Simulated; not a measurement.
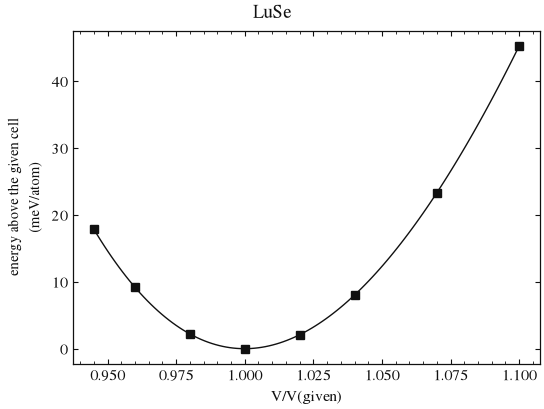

Plotted: energy above the given cell against V/V(given) for LuSe, space group Pm-3m (No. 221) (cell built by us, not taken from a database).

Starting cell:
```xyz
4
Lattice="4.9344 0.0000 0.0000 0.0000 4.9344 0.0000 0.0000 0.0000 3.4881" Properties=species:S:1:pos:R:3 pbc="T T T"
Lu    2.4672    0.0000    1.7440
Lu    0.0000    2.4672    1.7441
Se    0.0000    0.0000    0.0000
Se    2.4672    2.4672    0.0000
```

Calculation: plane-wave density functional theory, PAW datasets, Gaussian smearing 0.05 eV: equation of state, the given cell scaled in volume with shape and atoms relaxed at each volume (as far as symmetry leaves them free); third-order Birch-Murnaghan fit. Level: PBE, no spin polarisation.

- PAW set: soft_2
- wave cutoff: 420 eV
- k mesh: 8×8×10

V(given) is 21.23 Å³/atom.

From this curve and the settings, what does the calculation give for the pressure at the same points?

The pressure falls from 5.2 GPa at V/V(given) 0.945 to −6.3 GPa at 1.100, and changes sign near 1.000.

```tsv
V/V(given)	pressure (GPa)
0.945	5.2
0.960	3.6
0.980	1.7
1.000	0.0
1.020	-1.5
1.040	-2.9
1.070	-4.7
1.100	-6.3
```

Wall time of the runs with 4 atoms in the input, where recorded: PBE fixed-volume relaxation (7 runs), 30 to 39 s each; PBE single point, 65 s. They ran on 2 threads of Arm Neoverse V1. This isn't a like-for-like benchmark. The hosts were shared, so the times are rough. The program was a development build.
